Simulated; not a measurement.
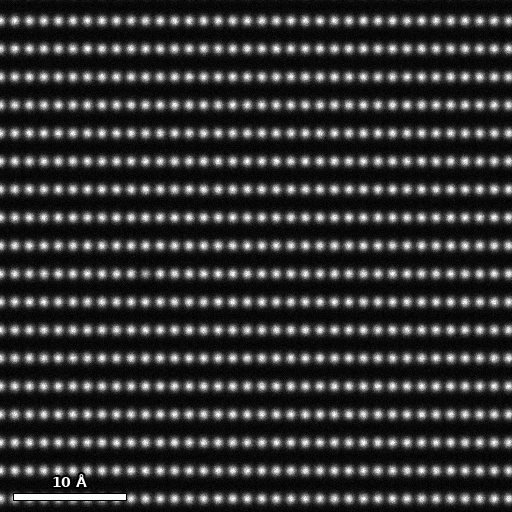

Dark-field STEM-like image of P (P6_3/mmc, No. 194) along [210]. Simulated incoherent Z contrast: every atom adds Z^1.8 spread by a probe of 0.69 Å full width; channelling and multiple scattering are left out. The probe carries 25 % of its weight in a tail 2.5 times as wide. Shot noise was added.

The sample is 4 repeats (18.1 Å) thick. One point defect was put into the perfect crystal, without relaxing the atoms around it. Brightness is counted from the darkest point of the image. Host structure: a calculation's starting geometry; the starting structure was generated, so it need not be a known form of this composition.

Q: Where is the defect (in Å from the left and the top edge), and what does its contrast suggest?

A: At about 13 Å from the left and 25 Å from the top. The column is dimmer, which points to a vacancy or a lighter atom. The column holds 4 atoms (P) through the sample, and one P atom is missing, so its peak drops to about 75 % of that of its equals.

The run behind this (4 atoms in its input) needed 17 s on one thread of Intel Xeon Platinum 8259CL (Skylake/Cascade Lake). Launch command: `dft run input.yaml --threads 1 --pin off --max-ram 3584MiB --backend cpu --events-out ev --progress --plain --runs-dir out`. The host was shared, and the program was a development build.
